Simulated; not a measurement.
YF3

```
Y F
1.0
     8.51131    0.00000    0.00000
     0.00000    8.51131    0.00000
     0.00000    0.00000    4.38165
Y F
4 12
Direct
  0.00000 0.00000 0.00000
  0.50000 0.50000 0.50000
  0.00000 0.50000 0.25000
  0.50000 0.00000 0.75000
  0.00000 0.00000 0.50000
  0.50000 0.50000 0.00000
  0.25000 0.50000 0.37500
  0.75000 0.00000 0.87500
  0.25000 0.00000 0.87500
  0.75000 0.50000 0.37500
  0.00000 0.75000 0.12500
  0.50000 0.25000 0.62500
  0.00000 0.25000 0.12500
  0.50000 0.75000 0.62500
  0.50000 0.00000 0.25000
  0.00000 0.50000 0.75000
```

Space group I4₁/amd; a structure generated by program, which may or may not match a known phase.

Level of theory: DFT PBE, scalar-relativistic, plane waves, PAW.

> What will maps of the valence pseudo-density and electron localisation function show?

Y–F (2.19 Å): the density is about 0.47 e/Å³ at the midpoint; the ELF is about 0.15 at the midpoint; an ionic contact with no shared pair.

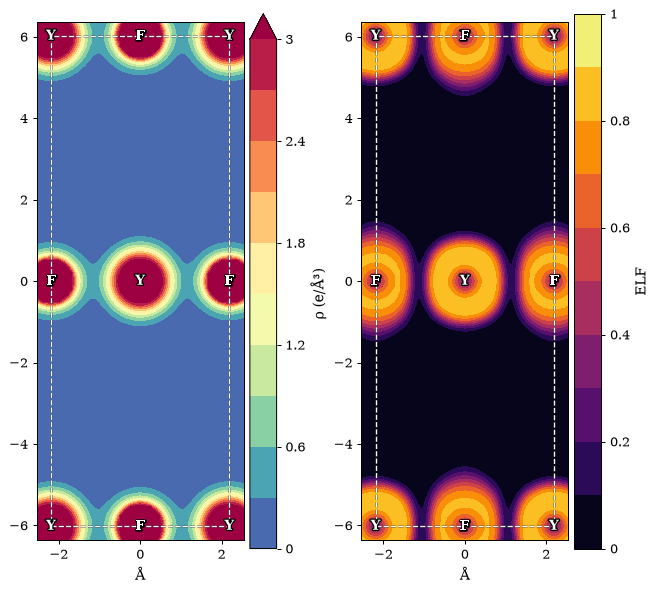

Computed valence pseudo-density and electron localisation function on the (110) plane of the conventional cell, in this order. 

In a PAW calculation such maps are meaningful between the atoms, not at the nuclei.

The PBE cell relaxation behind this (8 atoms in its input) needed 25 s of wall time on one thread of Arm Neoverse V1, with a peak memory of 0.48 GiB. Command: `dft run input.yaml --threads 1 --pin off --max-ram 2560MiB --backend cpu --events-out ev --progress --plain --runs-dir out`. The host was shared with other jobs. The program was a development build.
